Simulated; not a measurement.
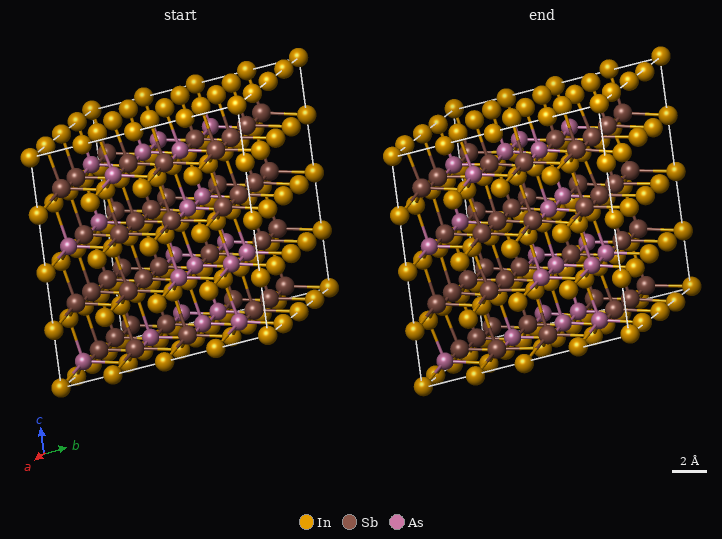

The structure of a crystal of In₆₄Sb₄₂As₂₂ (a generated structure, set up in P1) before (left) and after (right) a relaxation, at one scale.

A ball-and-stick model of the cell of the calculation, seen slightly off an axis.

Level of theory: DFT, PBEsol, PAW, plane waves. (plane-wave cutoff 420 eV; k-point mesh 1 × 1 × 1; mesh shifted by (0.5, 0.5, 0.5); no spin polarisation; cell relaxed at fixed shape; force threshold 0.03 eV/Å; at most 80 steps)

> Summarise the run.

The energy falls by 33.1 meV per atom in 4 geometry steps. Largest force component: 1.5 eV/Å at the start, 0.026 eV/Å at the end. The pressure goes from 0.44 to 0.00 GPa. The largest moves, 0.21 Å, are those of In atoms. Largest moves by element: In 0.21 Å, As 0.15 Å, Sb 0.09 Å. The cell stays as it was. Near-neighbour distances that change, for instance: As–In 2.819 → 2.651 Å, As–In 2.790 → 2.641 Å, As–In 2.806 → 2.666 Å, As–In 2.830 → 2.691 Å. Bond angles that change, for instance: As–In–As 109.3° → 116.8°, In–Sb–In 107.3° → 114.4°, As–In–As 110.0° → 117.0°. The space group stays P1 (No. 1). The run took 25 s on 1 × NVIDIA GB300 Max-Q with 8 threads of Arm Neoverse-V2, peak memory 3.7 GiB.
